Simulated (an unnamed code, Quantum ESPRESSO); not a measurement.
# Thickness dependence of 2H-MoS2, part 4 of 8

What does each added layer of 2H-MoS2 bring in screening, and what does it do to the gap?

Quantum ESPRESSO 7.5; plane-wave DFT, PBE, GBRV ultrasoft pseudopotentials; geometry by the unnamed code with PAW datasets.

So far. Step 6 (Potential by pp.x, 1 layer): The slope in the vacuum is 0.100 eV/Å for an applied 0.10 V/Å, as it should be. Step 7 (Band structure, 1 layer: no field): Along this path the valence top lies at Γ and the conduction bottom at K. The valence levels at Γ and K lie only 0.02 eV apart, so strain, functional or spin-orbit coupling can change their order; in real monolayers of this family spin-orbit coupling lifts K.

## Step 9: Geometry from the unnamed code, 2 layers

Level of this step: plane-wave DFT, PBE-D3(BJ), unnamed-code PAW (unnamed code).

System of this step: 2H-MoS2, 2 layers, AA' stacking. The cell holds 6 atoms: 4 S and 2 Mo. Its edges and angles: a = 3.180 Å, b = 3.180 Å, c = 26.825 Å, α = 90.0°, β = 90.0°, γ = 120.0°. It derives from MoS2. Vacuum lies along c.

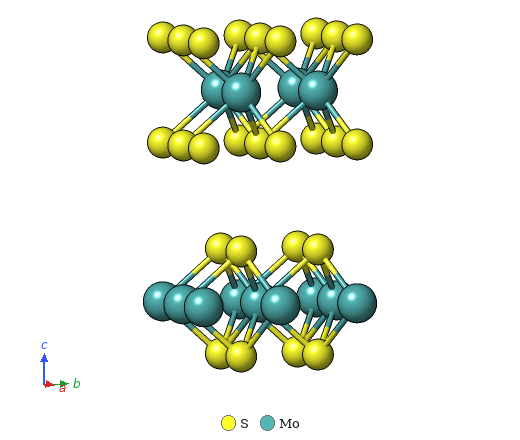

The cell of this step (sulfur yellow, molybdenum teal). Bonds to atoms that aren't drawn are left out. 2×2×1 cells are drawn. Some periodic images of atoms are drawn too.

input.yaml

```yaml
crystal:
  lattice:
    - [3.18, 0.0, 0.0]
    - [-1.59, 2.753960784, 0.0]
    - [0.0, 0.0, 26.825195476]
  atoms:
    - { symbol: S, position: [0.3333333333, 0.6666666667, 0.3168662837] }
    - { symbol: Mo, position: [0.0, 0.0, 0.3776784731] }
    - { symbol: S, position: [0.3333333333, 0.6666666667, 0.4384906626] }
    - { symbol: S, position: [0.0, 0.0, 0.5615093374] }
    - { symbol: Mo, position: [0.3333333333, 0.6666666667, 0.6223215269] }
    - { symbol: S, position: [0.0, 0.0, 0.6831337163] }
kpoints:
  mp_grid: { grid: [12, 12, 1] }
hamiltonian:
  xc: pbe
  dispersion: d3bj
scf:
  occupations: { method: fermi_dirac, width: 0.05 }
  convergence: { dr2_threshold: 1.0e-08 }
efield:
  axis: 3
  dipole_correction: true
  ramp_position: 0.97
  ramp_width: 0.04
relax:
  f_tol: 0.01
  cell: { fix: [c, alpha, beta] }
output:
  write_potential: true
  write_density: true
  volumetric_format: npy
```

The run is started by

```console
> dft run input.yaml --threads 4 --pin off --max-ram 8192MiB --backend cpu --events-out ev --progress --plain --runs-dir out
```

Numbers of over 12 decimals in the logs are rounded to 6 here.

The log of the run:

```text
[...]
Crystal: 6 atoms, lattice volume = 234.924 Å³
Basis set: ecut = 420 eV, 4613 PW (Γ), exchange–correlation on 48×48×360 points (8 copies of the dense FFT grid, shifted against one another)
Bands: 32, of which v1, the nominal top of the filled ones, is band 26 counted from 1 (25 counted from 0)
Symmetry: 6 space group operations
k-points: 19 of 144 (time reversal used)
[...]
SCF iter   1: F=—  HF=-13527.559240 eV  |F-HF|=—  |Δ(HF+E_count)|=         —  Δρ=3.94e-3  dr2=9.22e-2  ethr=1.77e-3  p=0.000 e·Å  D=2.16e-4 V/Å  ΔV_dip=-0.01 eV  dr2_dipole=1.68e-7  V_vac-E_F(+/−)=5.04/5.05 eV  ⟨swp⟩=9.6  Hψ=3276  notcnv=0
[...]
SCF iter  10: F=-13527.567107 eV  HF=-13527.567107 eV  |F-HF|=1.24e-9  |Δ(HF+E_count)|=   1.34e-9  Δρ=6.72e-7  dr2=2.35e-9  ethr=1.92e-11  p=0.000 e·Å  D=1.03e-6 V/Å  ΔV_dip=-0.00 eV  dr2_dipole=3.27e-11  V_vac-E_F(+/−)=5.08/5.08 eV  ⟨swp⟩=9.2  Hψ=3960  notcnv=0
SCF 1 converged in 10 iterations: F = -13527.567107 eV  dr2 = 2.35e-9
[...]
relax step   1: F+E_penalty+E_count = -13527.56710724 eV  Δ(F+E_penalty+E_count) = +0.000e0 eV  max|allowed force component| = 1.250e0 eV/Å  Δτ_max = 0.0000 Å  P = -3.871 GPa  Ω = 234.924 Å³  fix = [c, alpha, beta]  reactions: c -5.897 GPa  (10 SCF iters, accepted)
Crystal: 6 atoms, lattice volume = 233.196 Å³
Basis set: ecut = 420 eV, 4505 PW (Γ), exchange–correlation on 48×48×360 points (8 copies of the dense FFT grid, shifted against one another)
[...]
SCF iter  10: F=-13527.727218 eV  HF=-13527.727218 eV  |F-HF|=2.89e-9  |Δ(HF+E_count)|=   1.05e-8  Δρ=8.84e-7  dr2=4.20e-9  ethr=1.05e-11  p=0.000 e·Å  D=3.46e-7 V/Å  ΔV_dip=-0.00 eV  dr2_dipole=2.57e-10  V_vac-E_F(+/−)=4.96/4.96 eV  ⟨swp⟩=7.9  Hψ=4478  notcnv=0
SCF 2 converged in 10 iterations: F = -13527.727218 eV  dr2 = 4.20e-9
[...]
relax step   2: F+E_penalty+E_count = -13527.72721783 eV  Δ(F+E_penalty+E_count) = -1.601e-1 eV  max|allowed force component| = 7.339e-1 eV/Å  Δτ_max = 0.1927 Å  P = +1.007 GPa  Ω = 233.196 Å³  energy of the carried Pulay correction = +8.430e-5 eV  fix = [c, alpha, beta]  reactions: c +2.428 GPa  (10 SCF iters, accepted)
Crystal: 6 atoms, lattice volume = 229.366 Å³
Basis set: ecut = 420 eV, 4445 PW (Γ), exchange–correlation on 48×48×360 points (8 copies of the dense FFT grid, shifted against one another)
[...]
SCF iter   9: F=-13527.799394 eV  HF=-13527.799394 eV  |F-HF|=1.89e-10  |Δ(HF+E_count)|=   9.74e-8  Δρ=9.25e-7  dr2=3.91e-9  ethr=1.92e-11  p=-0.000 e·Å  D=-2.30e-7 V/Å  ΔV_dip=0.00 eV  dr2_dipole=2.03e-10  V_vac-E_F(+/−)=4.89/4.89 eV  ⟨swp⟩=9.3  Hψ=4998  notcnv=0
SCF 3 converged in 9 iterations: F = -13527.799394 eV  dr2 = 3.91e-9
relax step   3: F+E_penalty+E_count = -13527.79939395 eV  Δ(F+E_penalty+E_count) = -7.218e-2 eV  max|allowed force component| = 8.856e-2 eV/Å  Δτ_max = 0.1913 Å  P = +0.034 GPa  Ω = 229.366 Å³  energy of the carried Pulay correction = +2.734e-4 eV  fix = [c, alpha, beta]  reactions: c -0.412 GPa  (9 SCF iters, accepted)
[...]
relax step   4: F+E_penalty+E_count = -13527.80116847 eV  Δ(F+E_penalty+E_count) = -1.775e-3 eV  max|allowed force component| = 1.779e-2 eV/Å  Δτ_max = 0.0500 Å  P = +0.037 GPa  Ω = 230.858 Å³  energy of the carried Pulay correction = +1.994e-4 eV  fix = [c, alpha, beta]  reactions: c +0.122 GPa  (9 SCF iters, accepted)
[...]
relax step   5: F+E_penalty+E_count = -13527.80186167 eV  Δ(F+E_penalty+E_count) = -6.932e-4 eV  max|allowed force component| = 7.054e-3 eV/Å  Δτ_max = 0.0206 Å  P = +0.009 GPa  Ω = 230.760 Å³  energy of the carried Pulay correction = +2.042e-4 eV  fix = [c, alpha, beta]  reactions: c +0.020 GPa  (8 SCF iters, accepted)
[...]
SCF iter   3: F=-13527.801660 eV  HF=-13527.801660 eV  |F-HF|=3.78e-9  |Δ(HF+E_count)|=   1.75e-8  Δρ=1.10e-6  dr2=4.79e-9  ethr=1.92e-11  p=0.000 e·Å  D=1.69e-6 V/Å  ΔV_dip=-0.00 eV  dr2_dipole=5.74e-12  V_vac-E_F(+/−)=4.86/4.86 eV  ⟨swp⟩=12.4  Hψ=4661  notcnv=0
SCF 6 converged in 3 iterations: F = -13527.801660 eV  dr2 = 4.79e-9
relax step   6: F+E_penalty+E_count = -13527.80165981 eV  Δ(F+E_penalty+E_count) = +2.019e-4 eV  max|allowed force component| = 7.055e-3 eV/Å  Δτ_max = 0.0000 Å  P = +0.010 GPa  Ω = 230.760 Å³  fix = [c, alpha, beta]  reactions: c +0.021 GPa  stress off target by 4.18e-3 GPa on what of the cell is left free  SCF on the basis re-selected at this cell (its energy is not comparable with the rows above)  (3 SCF iters)
basis re-selected at this cell: Δ(F+E_penalty+E_count) = +2.019e-4 eV, ΔP = +0.001 GPa vs the last step (what re-selecting the basis moved, of the pressure what is left beyond the Pulay correction that the steps carried, after the strain that the cell walked since its last selection, with what the two solves' SCF thresholds leave and, on support functions, any second-order correction that the steps lacked; it is no m [...]
SCF converged after 3 iterations
Free energy (F): -13527.801660 eV
[...]
Internal energy: -13527.801659 eV  (E = F + TS)
E sigma→0 (E₀):  -13527.801660 eV
Entropy (-TS):   -0.000000 eV (-0.000 meV/atom)
Fermi energy:    2.634966 eV
Dipole field:    D = -0.000001 V/Å  (p = -0.000002 e·Å, saw-weighted, corrected)
Work function:   Φ+ = 4.8623 eV   Φ− = 4.8622 eV
[...]
--- Forces (eV/Å), atoms counted from 1 ---
  atom   1  S     -0.00000000    -0.00000000    -0.00004148
  atom   2  Mo    -0.00000000    -0.00000000    -0.00705370
  atom   3  S     -0.00000000    -0.00000000     0.00105851
  atom   4  S      0.00000000     0.00000000    -0.00105461
  atom   5  Mo     0.00000000     0.00000000     0.00705475
  atom   6  S      0.00000000     0.00000000     0.00003698
  max |Σ_I F_I| component: 4.44e-7 eV/Å
--- Stress (GPa, compression-positive) ---
        0.004176       0.000000      -0.000000
       -0.000000       0.004176       0.000000
       -0.000000       0.000000       0.020836
  P = ⅓ Tr σ = 0.0097 GPa (0.097 kbar)
--- Band table (eV; the first three rows and the last of 19) ---
  k-point 0: bands = [... 22 lower, 0.1345, 0.2946, 1.3093, 2.0820, 4.3923, 4.3923, 4.4164, 4.4164, ... 2 higher]
  k-point 1: bands = [... 22 lower, 0.2618, 0.6497, 1.2949, 1.9274, 4.2748, 4.2889, 4.3681, 4.4213, ... 2 higher]
  k-point 2: bands = [... 22 lower, 0.2879, 0.7030, 1.1568, 1.4313, 3.8221, 4.0477, 4.1737, 4.1883, ... 2 higher]
  k-point 18: bands = [... 22 lower, -0.5708, -0.5708, 1.5136, 1.6152, 3.3573, 3.3573, 4.2825, 4.8804, ... 2 higher]
--- Relaxed structure (5 steps of the walk, 5 accepted, 1 SCFs on fresh bases) ---
[...]
cell:  # Å, volume = 230.7599 Å³
    - [3.151689, 0.0, 0]
    - [-1.575845, 2.729443, 0]
    - [0, 0, 26.825195476]
  atoms:
    - { symbol: S, position: [0.333333, 0.666667, 0.328838] }
    - { symbol: Mo, position: [1.037998472972326e-17, -2.775557561562893e-17, 0.387277] }
    - { symbol: S, position: [0.333333, 0.666667, 0.445643] }
    - { symbol: S, position: [-7.735126371524435e-18, -2.7755575615628886e-17, 0.554357] }
    - { symbol: Mo, position: [0.333333, 0.666667, 0.612723] }
    - { symbol: S, position: [-1.2946637928726807e-17, -2.7755575615628895e-17, 0.671162] }
```

It took 21 s on 4 threads of Arm Neoverse V1, shared host; peak memory 0.56 GiB; 82 s of CPU time.

Relaxation path:

```
step  energy less that of the first step (eV)  largest force component (eV/Å)  pressure (GPa)  volume (Å³)
   1                                   0.0000                          1.2503           -3.87       234.92
   2                                  -0.1601                          0.7339            1.01       233.20
   3                                  -0.2323                          0.0886            0.03       229.37
   4                                  -0.2341                          0.0178            0.04       230.86
   5                                  -0.2348                          0.0071            0.01       230.76
  6*                                  -0.2346                          0.0071            0.01       230.76
```

Relaxation steps marked * repeat the geometry before them on a plane-wave basis chosen anew for their cell, so energy and pressure can jump there.

Forces are held to the 6 operations that the run works with; a distortion that breaks them can't arise in this run.

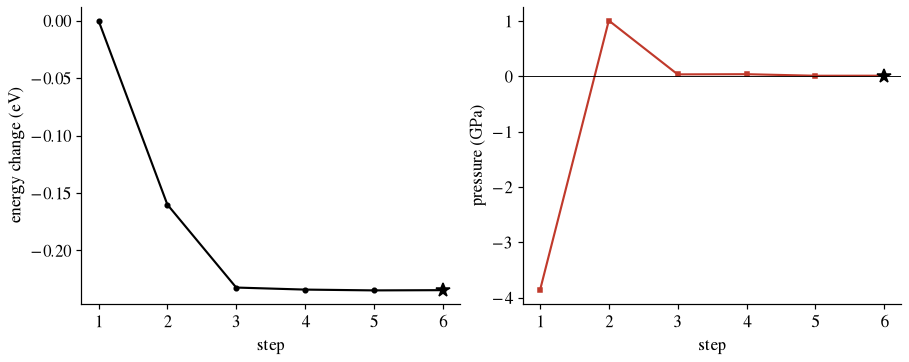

Energy and pressure along the relaxation. Stars mark steps on a basis chosen anew.

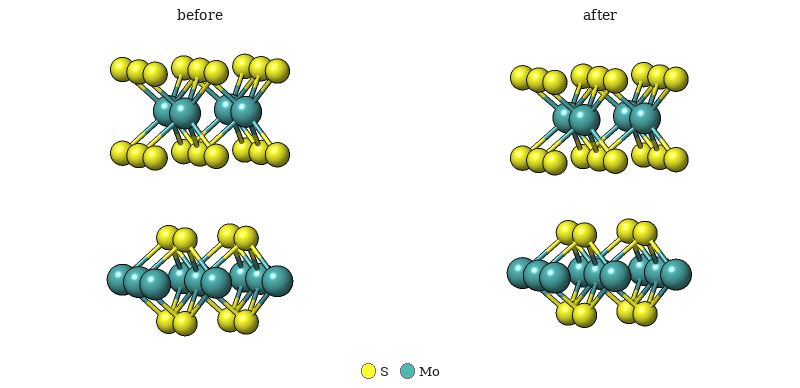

Before and after, at one scale. Bonds to atoms that aren't drawn are left out.

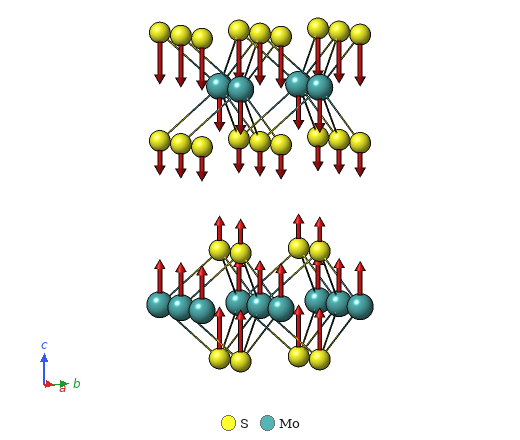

Displacements in the relaxation, exaggerated, measured against the changing cell; the longest in the cell stands for 0.32 Å. Bonds to atoms that aren't drawn are left out. 2×2×1 cells are drawn. Some periodic images of atoms are drawn too.

```
cell as run  before  after  change
      a (Å)   3.180  3.152  -0.9 %
      b (Å)   3.180  3.152  -0.9 %
```

The atoms that moved most (Å, along periodic axes as changes of fractional coordinates times the final cell, across vacuum about the mean position):

```
atom     dx     dy      dz  length
  S6  0.000  0.000  -0.321   0.321
  S1  0.000  0.000   0.321   0.321
 Mo2  0.000  0.000   0.257   0.257
 Mo5  0.000  0.000  -0.257   0.257
  S4  0.000  0.000  -0.192   0.192
  S3  0.000  0.000   0.192   0.192
```

The relaxed structure:

```xyz
6
Lattice="3.1517 0.0000 0.0000 -1.5758 2.7294 0.0000 0.0000 0.0000 26.8252" Properties=species:S:1:pos:R:3
S     0.0000    1.8196    8.8211
Mo    0.0000    0.0000   10.3888
S     0.0000    1.8196   11.9545
S     0.0000    0.0000   14.8707
Mo    0.0000    1.8196   16.4364
S     0.0000    0.0000   18.0040
```

This step gave:

```
free energy                                                      : -13527.8017 eV
Fermi energy                                                     : 2.635 eV
gap by band count                                                : 1.201 eV
dipole along the normal                                          : -1.67e-6 e·Å
vacuum level at the upper face over a Fermi level inside the gap : 4.862 eV
vacuum level at the lower face over a Fermi level inside the gap : 4.862 eV
```

## Step 10: SCF with pw.x, 2 layers: no field

Level of this step: plane-wave DFT, PBE, GBRV ultrasoft pseudopotentials (Quantum ESPRESSO 7.5).

n2.f0.in

```
&control
  prefix = 'n2.f0'
  outdir = './out'
  pseudo_dir = './pseudo'
  calculation = 'scf'
  tprnfor = .true.
  tefield = .true.
  dipfield = .true.
/
&system
  ibrav = 0
  nat = 6
  ntyp = 2
  ecutwfc = 40
  ecutrho = 200
  occupations = 'smearing'
  smearing = 'fd'
  degauss = 0.004
  edir = 3
  emaxpos = 0.97
  eopreg = 0.04
  eamp = 0.0
  nbnd = 30
/
&electrons
  conv_thr = 1e-09
  mixing_beta = 0.4
  electron_maxstep = 120
  mixing_mode = 'plain'
/
ATOMIC_SPECIES
  S   32.0600  s_pbe_v1.4.uspp.F.UPF
  Mo  95.9500  mo_pbe_v1.uspp.F.UPF
CELL_PARAMETERS angstrom
  3.15168927503616 0.00000000000000 -0.00000000000000
  -1.57584463751808 2.72944297701627 0.00000000000000
  -0.00000000000000 0.00000000000000 26.82519547600000
ATOMIC_POSITIONS crystal
  S   0.333333333333 0.666666666667 0.328838143044
  Mo  0.000000000000 -0.000000000000 0.387276928276
  S   0.333333333333 0.666666666667 0.445643395770
  S   -0.000000000000 -0.000000000000 0.554356603972
  Mo  0.333333333333 0.666666666667 0.612723072623
  S   -0.000000000000 -0.000000000000 0.671161856314
K_POINTS automatic
  12 12 1 0 0 0
```

The run is started by

```console
> OMP_NUM_THREADS=1 mpirun -n 4 pw.x -nk 4 -in n2.f0.in > n2.f0.out
```

The log of the run:

```text
[banner, memory and clock lines left out]
Program PWSCF v.7.5 starts
[...]
number of electrons       =        52.00
     number of Kohn-Sham states=           30
     kinetic-energy cutoff     =      40.0000  Ry
     charge density cutoff     =     200.0000  Ry
[...]
number of k points=    74  Fermi-Dirac smearing, width (Ry)=  0.0040
[...]
Dense  grid:    74683 G-vectors     FFT dimensions: (  27,  27, 240)
[...]
negative rho (up, down):  3.342E-03 0.000E+00
[...]
Starting wfcs are   42 randomized atomic wfcs
[...]
negative rho (up, down):  3.381E-03 0.000E+00
[...]
estimated scf accuracy    <       0.22155753 Ry
[...]
negative rho (up, down):  3.366E-03 0.000E+00
[...]
estimated scf accuracy    <       0.08086840 Ry
[...]
negative rho (up, down):  3.383E-03 0.000E+00
[...]
estimated scf accuracy    <       0.01766667 Ry
[...]
negative rho (up, down):  3.384E-03 0.000E+00
[...]
estimated scf accuracy    <       0.00932063 Ry
[...]
negative rho (up, down):  3.373E-03 0.000E+00
[...]
estimated scf accuracy    <       0.00186698 Ry
[...]
negative rho (up, down):  3.371E-03 0.000E+00
[...]
estimated scf accuracy    <       0.00117783 Ry
[...]
negative rho (up, down):  3.370E-03 0.000E+00
[...]
estimated scf accuracy    <       0.00005468 Ry
[...]
negative rho (up, down):  3.369E-03 0.000E+00
[...]
estimated scf accuracy    <       0.00012004 Ry
[...]
negative rho (up, down):  3.368E-03 0.000E+00
[...]
estimated scf accuracy    <       0.00002328 Ry
[...]
negative rho (up, down):  3.367E-03 0.000E+00
[...]
estimated scf accuracy    <       0.00000329 Ry
[...]
negative rho (up, down):  3.367E-03 0.000E+00
[...]
estimated scf accuracy    <       0.00000093 Ry
[...]
negative rho (up, down):  3.367E-03 0.000E+00
[...]
estimated scf accuracy    <       0.00000069 Ry
[...]
negative rho (up, down):  3.367E-03 0.000E+00
[...]
estimated scf accuracy    <       0.00000004 Ry
[...]
negative rho (up, down):  3.367E-03 0.000E+00
[...]
estimated scf accuracy    <       0.00000006 Ry
[...]
negative rho (up, down):  3.367E-03 0.000E+00
[...]
Total length         48.6646 bohr
[...]
estimated scf accuracy    <          2.2E-09 Ry
[...]
negative rho (up, down):  3.367E-03 0.000E+00
[...]
Computed dipole along edir(3) :
        Dipole                0.0000 Ry au,          0.0001 Debye
        Dipole field          0.0000 Ry au,
        Potential amp.       -0.0000 Ry
        Total length         48.6646 bohr
[...]
the Fermi energy is     2.6697 ev
!    total energy              =    -375.45735760 Ry
     estimated scf accuracy    <          9.7E-10 Ry
     smearing contrib. (-TS)   =      -0.00000008 Ry
     internal energy E=F+TS    =    -375.45735752 Ry
[...]
one-electron contribution =   -3304.78824323 Ry
     hartree contribution      =    1658.14164178 Ry
     xc contribution           =     -72.65094113 Ry
     ewald contribution        =    1343.84018506 Ry
     electric field correction =       0.00000000 Ry
     convergence has been achieved in  16 iterations
     negative rho (up, down):  3.367E-03 0.000E+00
[...]
Total force =     0.007560     Total SCF correction =     0.000221
[...]
```

Read from the output:

| Item | Value |
| --- | --- |
| free energy | -5108.3576 eV |
| Fermi energy | 2.670 eV |
| dipole along the normal | 2.08e-5 e·Å |
| valence top, on the run's zero | 2.120 eV |
| conduction bottom, on the run's zero | 3.323 eV |
| gap by band count | 1.203 eV |

## Step 11: Potential by pp.x, 2 layers

n2.f0.pot.in

```
&inputpp
  prefix = 'n2.f0'
  outdir = './out'
  filplot = 'n2.f0.pot.dat'
  plot_num = 11
/
```

The run is started by

```console
> OMP_NUM_THREADS=1 mpirun -n 4 pp.x -in n2.f0.pot.in > n2.f0.pot.out
```

Numbers from this step:

| Item | Value |
| --- | --- |
| slope of the potential above | 2.41e-5 eV/Å |
| upper vacuum line continued to the top atoms, over the valence top | 5.418 eV |
| slope of the potential below | -2.04e-5 eV/Å |
| lower vacuum line continued to the bottom atoms, over the valence top | 5.418 eV |
| vacuum level at the upper face over the valence top of the mesh | 5.418 eV |
| vacuum level at the lower face over the valence top of the mesh | 5.418 eV |

## Step 12: SCF with pw.x, 2 layers: field 0.1 V/Å

n2.f1.in is the input of step 10 with these lines changed:

```diff
@@ -1,3 +1,3 @@
 &control
-  prefix = 'n2.f0'
+  prefix = 'n2.f1'
   outdir = './out'
@@ -21,3 +21,3 @@
   eopreg = 0.04
-  eamp = 0.0
+  eamp = 0.00194469
   nbnd = 30
@@ -29,2 +29,3 @@
   mixing_mode = 'plain'
+  startingpot = 'file'
 /
```

The run is started by

```console
> cp -r out/n2.f0.save out/n2.f1.save
> OMP_NUM_THREADS=1 mpirun -n 4 pw.x -nk 4 -in n2.f1.in > n2.f1.out
```

The log of the run:

```text
[banner, memory and clock lines left out]
Program PWSCF v.7.5 starts
[...]
number of electrons       =        52.00
     number of Kohn-Sham states=           30
     kinetic-energy cutoff     =      40.0000  Ry
     charge density cutoff     =     200.0000  Ry
[...]
number of k points=    74  Fermi-Dirac smearing, width (Ry)=  0.0040
[...]
Dense  grid:    74683 G-vectors     FFT dimensions: (  27,  27, 240)
[...]
The initial density is read from file :
[...]
negative rho (up, down):  3.367E-03 0.000E+00
[...]
Starting wfcs are   42 randomized atomic wfcs
[...]
negative rho (up, down):  3.365E-03 0.000E+00
[...]
estimated scf accuracy    <       0.01921173 Ry
[...]
negative rho (up, down):  3.367E-03 0.000E+00
[...]
estimated scf accuracy    <       0.29731328 Ry
[...]
negative rho (up, down):  3.366E-03 0.000E+00
[...]
estimated scf accuracy    <       0.00024872 Ry
[...]
negative rho (up, down):  3.365E-03 0.000E+00
[...]
estimated scf accuracy    <       0.00006091 Ry
[...]
negative rho (up, down):  3.365E-03 0.000E+00
[...]
estimated scf accuracy    <       0.00003238 Ry
[...]
negative rho (up, down):  3.366E-03 0.000E+00
[...]
estimated scf accuracy    <       0.00000148 Ry
[...]
negative rho (up, down):  3.366E-03 0.000E+00
[...]
estimated scf accuracy    <       0.00000140 Ry
[...]
negative rho (up, down):  3.366E-03 0.000E+00
[...]
estimated scf accuracy    <       0.00000051 Ry
[...]
negative rho (up, down):  3.366E-03 0.000E+00
[...]
estimated scf accuracy    <       0.00000039 Ry
[...]
negative rho (up, down):  3.366E-03 0.000E+00
[...]
estimated scf accuracy    <       0.00000007 Ry
[...]
negative rho (up, down):  3.366E-03 0.000E+00
[...]
estimated scf accuracy    <       0.00000004 Ry
[...]
negative rho (up, down):  3.366E-03 0.000E+00
[...]
estimated scf accuracy    <          6.9E-09 Ry
[...]
negative rho (up, down):  3.366E-03 0.000E+00
[...]
Computed dipole along edir(3) :
        Dipole                0.0926 Ry au,          0.2355 Debye
        Dipole field          0.0007 Ry au,
        E field amplitude [Ha a.u.]:  1.9447E-03
        Potential amp.        0.1165 Ry
        Total length         48.6646 bohr
[...]
the Fermi energy is     2.6841 ev
!    total energy              =    -375.45753788 Ry
     estimated scf accuracy    <          1.6E-10 Ry
     smearing contrib. (-TS)   =      -0.00000008 Ry
     internal energy E=F+TS    =    -375.45753780 Ry
[...]
one-electron contribution =   -3304.78635447 Ry
     hartree contribution      =    1658.13984479 Ry
     xc contribution           =     -72.65092213 Ry
     ewald contribution        =    1343.84018506 Ry
     electric field correction =      -0.00029106 Ry
     convergence has been achieved in  13 iterations
     negative rho (up, down):  3.366E-03 0.000E+00
[...]
Total force =     0.007594     Total SCF correction =     0.000078
[...]
```

Read from the output:

| Property | Result |
| --- | --- |
| free energy | -5108.3600 eV |
| Fermi energy | 2.684 eV |
| dipole along the normal | 0.04903 e·Å |
| valence top, on the run's zero | 2.138 eV |
| conduction bottom, on the run's zero | 3.336 eV |
| gap by band count | 1.198 eV |

## Step 13: Electrostatic potential, 2 layers

n2.f1.pot.in

```
&inputpp
  prefix = 'n2.f1'
  outdir = './out'
  filplot = 'n2.f1.pot.dat'
  plot_num = 11
/
```

The run is started by

```console
> OMP_NUM_THREADS=1 mpirun -n 4 pp.x -in n2.f1.pot.in > n2.f1.pot.out
```

This step gave:

- slope of the potential above: 0.1000 eV/Å
- upper vacuum line continued to the top atoms, over the valence top: 5.360 eV
- slope of the potential below: 0.09998 eV/Å
- lower vacuum line continued to the bottom atoms, over the valence top: 5.473 eV

The slope in the vacuum is 0.100 eV/Å for an applied 0.10 V/Å, as it should be.

[end of part 4 of 8]

[Logs are printed without paths, hosts, clocks, repeated set-up lines and the standing remarks that a program may print on its own settings, such as how far it seeks lower states.]

[Hosts, paths, dates, database ids (printed as entryN), source tags and the programs' standing remarks are cut or masked in the printed files.]

[Maps of the electrostatic potential energy from the unnamed code leave out the sawtooth potential of an applied field or a dipole correction, so their vacuum need not be flat; planar profiles and work functions include it.]
